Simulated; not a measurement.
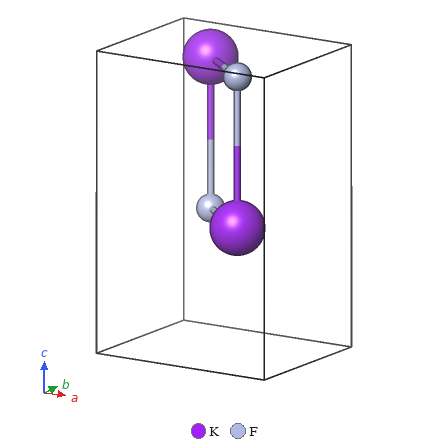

System: KF, space group P6_3/mmc (No. 194) (cell built by us, not taken from a database). The picture shows the cell.

The given structure:
```yaml
crystal:
  lattice:
    - [4.46791, 0.00000, 0.00000]
    - [-2.23395, 3.86932, 0.00000]
    - [0.00000, 0.00000, 5.26032]
  atoms:
    - { symbol: K, position: [0.33333, 0.66667, 0.93750] }
    - { symbol: K, position: [0.66667, 0.33333, 0.43750] }
    - { symbol: F, position: [0.33333, 0.66667, 0.43750] }
    - { symbol: F, position: [0.66667, 0.33333, 0.93750] }
```

Calculation: Born effective charges by linear response at the zone centre, in units of the proton charge, Cartesian axes of the given cell; DFT, PBEsol, plane waves, PAW. Level: PBEsol, no spin polarisation.

| setting | value |
| --- | --- |
| periodic directions | 3 |
| potentials | PAW |
| wave cutoff | 420 eV |
| k mesh | 6×6×4 |

Describe the result: the mean Born effective charge of each atom. The cases: K 1; K 2; F 1; F 2.

All are equal in size, 1.10 e, and the charges add up to 0.00 e. The diagonal components of each atom differ by at most 0.10 e.

| atom | mean Born effective charge (e) | Born charge xx (e) | Born charge zz (e) |
| --- | --- | --- | --- |
| K 1 | 1.10 | 1.064 | 1.162 |
| K 2 | 1.10 | 1.064 | 1.162 |
| F 1 | −1.10 | −1.064 | −1.162 |
| F 2 | −1.10 | −1.064 | −1.162 |

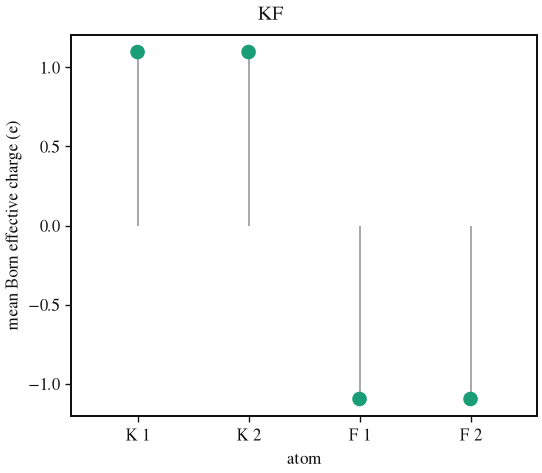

Time and hardware: a run of the PBEsol phonon calculation behind this took 66 s of wall time on 2 threads of Arm Neoverse N1. The command was `dft run input.yaml --threads 2 --pin off --max-ram 2211MiB --backend cpu --events-out ev --progress --plain --runs-dir out`. The host was shared with other jobs. The program was a development build.
